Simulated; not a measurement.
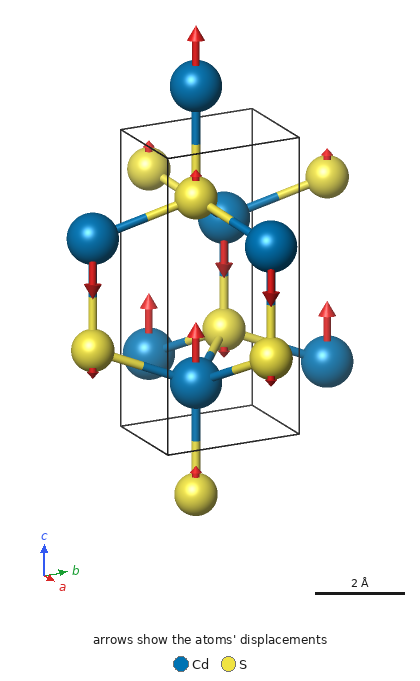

Normal modes of solid CdS (a generated structure), space group P6₃mc (No. 186), at the zone centre. The optical levels lie at 43 (×2), 129, 212, 219 (×2), 231 (×2), 280 cm⁻¹. One mode is drawn. Displacements are drawn as red arrows; their common scale and sign are arbitrary. The picture is a ball-and-stick view of the cell of the calculation, seen slightly off an axis.

These are results of an electronic-structure code, DFT PBE, scalar-relativistic, plane waves, PAW, not measurements. (plane-wave cutoff 420 eV; k-point mesh 6 × 6 × 4; occupations fixed; no spin polarisation)

Frequencies are those without the non-analytic (LO–TO) term.

Question: Which of these frequencies is the drawn mode's?

Answer: The level at 129 cm⁻¹. This is the B₁ mode, optical level 2 of 6, counted from below, silent by symmetry (neither infrared- nor Raman-active). All motion is along c; atoms of one kind move against one another, with no net shift of any sublattice; the kinetic energy is shared as Cd 98 %, S 2 %.

The PBE phonon run behind this needed 4.7 min (wall time) on one thread of Arm Neoverse V2, with a peak memory of 0.98 GiB. Command: `dft run input.yaml --threads 1 --pin off --max-ram 2560MiB --backend cpu --events-out ev --progress --plain --runs-dir out`. The host was shared, and the program was a development build.
